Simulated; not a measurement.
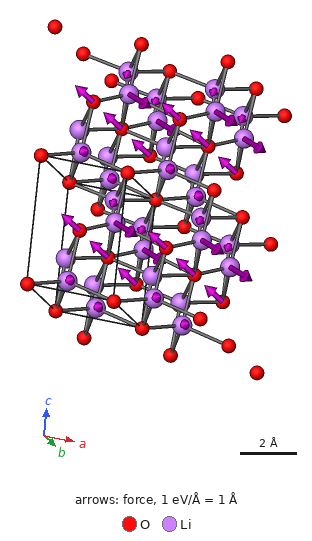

Starting geometry of solid Li$_{2}$O (built on the antifluorite type) with the computed forces as purple arrows. The picture is a ball-and-stick view of the cell of the calculation, reduced to other axes, repeated 2 × 2 × 2 with one cell outlined, seen from a free direction. Lengths and directions refer to the drawn axes.

Case: shaken.

These are results of an electronic-structure code, DFT, PBEsol, plane waves, PAW, not measurements.

Input file:
```yaml
crystal:
  lattice:
    - [-0.0297505305, 4.5827381735, 4.5978453536]
    - [2.2730607373, -0.0006931703, 2.2847405819]
    - [2.3084722341, 2.3125984886, -0.0361046671]
  atoms:
    - { symbol: O, position: [-0.0022457224, 0.0091270994, 0.006773948] }
    - { symbol: Li, position: [0.1277904051, 0.2307093128, 0.2836275762] }
    - { symbol: Li, position: [0.3736650416, 0.7713636203, 0.7572271213] }
    - { symbol: O, position: [0.4860390193, 0.0463602065, 0.0081862144] }
    - { symbol: Li, position: [0.6345548813, 0.217627358, 0.2202553334] }
    - { symbol: Li, position: [0.8907070612, 0.7395935279, 0.7520112468] }
kpoints:
  mp_grid: { grid: [6, 6, 6] }
hamiltonian:
  xc: pbesol
scf:
  occupations: { method: fermi_dirac, width: 0.05 }
relax:
  f_tol: 0.01
  cell: {}
  max_steps: 120
```

Command:
```bash
dft run input.yaml --threads 2 --pin off --max-ram 2211MiB --backend cpu --events-out ev --progress --plain --runs-dir out
```

Q: What follows when this structure is relaxed?

A: It isn't relaxed: the largest force vector, on Li5, is 1.11 eV/Å. The atoms end up moving mostly along the starting forces (cosine between the two patterns 0.96). The largest move relative to the cell is that of Li5, 0.17 Å roughly along [3 3 −1]. By element the largest moves are Li 0.17 Å, O 0.13 Å. The volume changes by −1.7 %, with a 3.223 → 3.238 Å (+0.5 %), b 3.268 → 3.239 Å (−0.9 %), c 5.627 → 5.609 Å (−0.3 %), α 73.6° → 73.2°, β 89.9° → 90.0°, γ 60.6° → 60.0°. Among the contacts that change: Li3–Li5 2.507 → 2.290 Å, O4–Li5 2.194 → 1.983 Å, O4–Li5 (another image) 1.809 → 1.983 Å, O4–Li6 2.157 → 1.983 Å. Bond angles that change, for instance: O1–Li5–O4 120.8° → 109.5°, O4–Li5–O4 98.3° → 109.5°, O1–Li2–O4 114.7° → 109.5°. The space group (tolerance 0.01 Å) goes from P1 (No. 1) to Fm-3m (No. 225). The energy falls by 34.0 meV per atom in 4 accepted moves (6 points after the start). Largest force component: 1 eV/Å at the start, under 0.0001 eV/Å at the end. Pressure: 0.14 GPa at the start and −0.01 GPa at the end. The SCF was repeated twice at an unchanged geometry on a basis and grid sized afresh for the cell, which shifted the energy by 0.4 meV per atom at most.

Cost: the PBEsol relaxation behind this (6 atoms in its input) needed 65 s of wall time on 2 threads of Intel Xeon at 2.5 GHz (Skylake/Cascade Lake), with a peak memory of 0.44 GiB. The host was shared, and the program was a development build.
